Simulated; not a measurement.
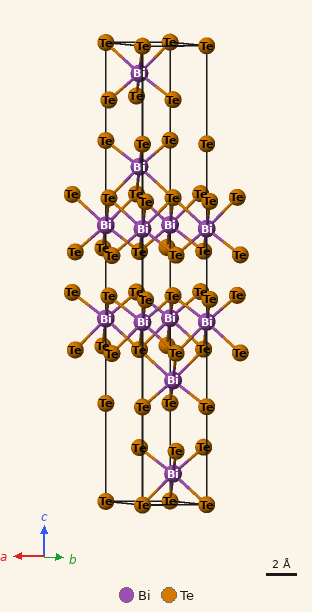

Reference structure: a crystal of Bi2Te3 (built on the tetradymite type). Style: ball-and-stick. Shown: the conventional cell (3 times the calculation's cell), from a free direction. Lengths and directions refer to the drawn axes.

Method: DFT, r2SCAN, plane waves, PAW. Settings: plane-wave cutoff 500 eV; k-point mesh 8 × 8 × 8; occupations fixed; no spin polarisation.

The variant: All lengths are scaled by +2.0 % (volume +6.1 %) and atoms are displaced by up to 0.12 Å (root mean square over those that move 0.09 Å) relative to the cell: Bi2 0.05 Å along +c, Te4 0.12 Å along −c. No relaxation follows.

The input:
```yaml
crystal:
  lattice:
    - [2.2396401186, 1.2930568254, 10.6626149699]
    - [-2.2396401186, 1.2930568254, 10.6626149699]
    - [0.0, -2.5861136507, 10.6626149699]
  atoms:
    - { symbol: Bi, position: [0.3967385352, 0.3967385352, 0.3967385352] }
    - { symbol: Bi, position: [0.6032614648, 0.6032614648, 0.6032614648] }
    - { symbol: Te, position: [0.2172509331, 0.2172509331, 0.2172509331] }
    - { symbol: Te, position: [0.7827490669, 0.7827490669, 0.7827490669] }
    - { symbol: Te, position: [0.0, 0.0, 0.0] }
kpoints:
  mp_grid: { grid: [8, 8, 8] }
  band_path:
    path:
      - [0.0, 0.0, 0.0]
      - [0.5, 0.5, 0.5]
      - [0.8235290352, 0.1764709648, 0.5]
      - [0.5, -0.1764709648, 0.1764709648]
      - [0.5, 0.0, 0.0]
      - [0.3382354824, -0.3382354824, 0.0]
      - [0.6617645176, 0.0, 0.3382354824]
      - [0.5, 0.0, 0.5]
      - [0.328125, 0.424479, 0.424479]
    npoints: 1
hamiltonian:
  xc: r2scan
scf:
  occupations: { method: fixed }
  n_extra_bands: 5
output:
  forces: true
  stress: true
  eigenvalues: true
```

Run as
```bash
dft run input.yaml --threads 2 --pin off --max-ram 29491MiB --backend cpu --events-out ev --progress --plain --runs-dir out
```

Predict the response.

Energy change: −1.3 meV per atom. The pressure goes from 0.9 to −0.7 GPa. The principal stresses (compression positive) are −0.2 GPa along c and −1.0 GPa across it. The largest forces, 0.04 eV/Å, act on Bi1 and Bi2. Near-neighbour distances before and after: Bi–Te 3.254 → 3.287 Å, Bi–Te 3.061 → 3.087 Å. The space group stays R-3m (No. 166).

Drawn alike, the variant:

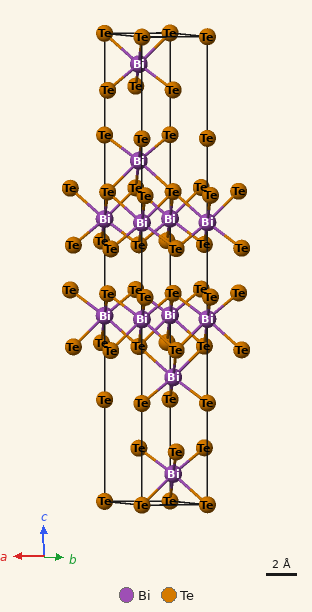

Cost: of two timed runs behind this (r2SCAN single point; inputs of 5 atoms), the shorter needed 24 s of wall time and the longer 25 s, on 2 threads of AMD EPYC 7R13 (Zen 3). The hosts were shared, and the program was a development build.
